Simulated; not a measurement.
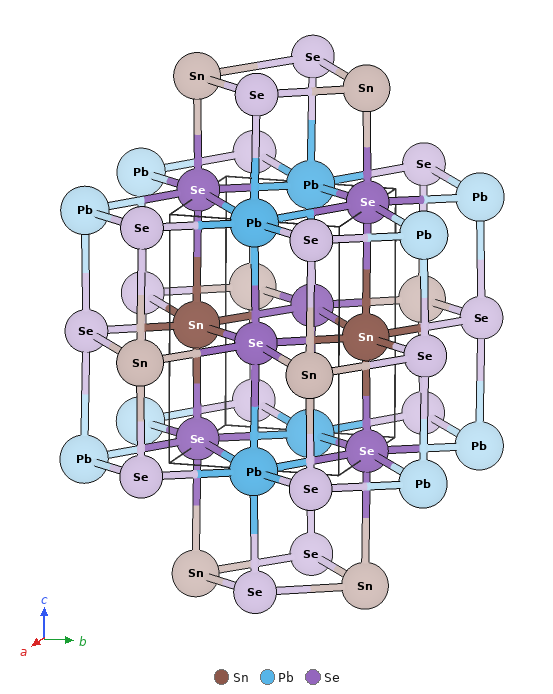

A ball-and-stick picture of a crystal structure, seen slightly off an axis. The edges of the conventional unit cell are marked. Outside the box, the atoms bonded to those within are drawn, in fainter colours. Cell: a = 4.38 Å, b = 4.34 Å, c = 6.19 Å, α = 90.00°, β = 90.54°, γ = 90.00°.

Provenance: a structure type filled with these elements by a generator (whether the compound takes this form wasn't checked). Earlier steps of the study may have refined or changed the cell and positions. It was the input of a calculation with the program.

### Describe the arrangement of the atoms.

Its composition is SnPbSe2. The symmetry is that of Pm (No. 6), on a primitive monoclinic lattice. Counting shared atoms by their share gives 1 Sn, 1 Pb, 2 Se, or 4 atoms. With the bonds drawn, the coordination numbers are Sn 6, Pb 6 and Se 6.

Theory: DFT PBEsol, scalar-relativistic, plane waves, PAW. Numerical settings: a 420 eV plane-wave basis, an 8×8×6 k-point mesh, Gaussian smearing of 0.01 eV, no spin polarisation.

### Metal or not?

A semiconductor at this level, with a gap of 0.10 eV, indirect.

### State the Bader charges by element.

Sn +0.82 e; Pb +0.86 e; Se -0.84 e.

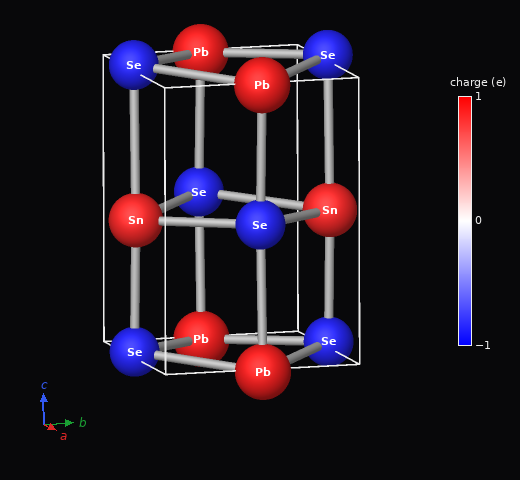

The atoms coloured by those charges. The run's cell of 4 atoms is drawn.

### Does the calculation find this structure at rest?

No. The largest force is 0.06 eV/Å, on Sn. The pressure is -2.7 GPa, so the cell would contract.

Cost: the PBEsol single point behind this (4 atoms in its input) took 1.7 min of wall time on one thread of Intel Xeon 6975P-C (Granite Rapids), with a peak memory of 0.98 GiB. Command: `dft run input.yaml --threads 1 --pin off --max-ram 3072MiB --backend cpu --events-out ev --progress --plain --runs-dir out`. The host was shared with other jobs. The program was a development build.
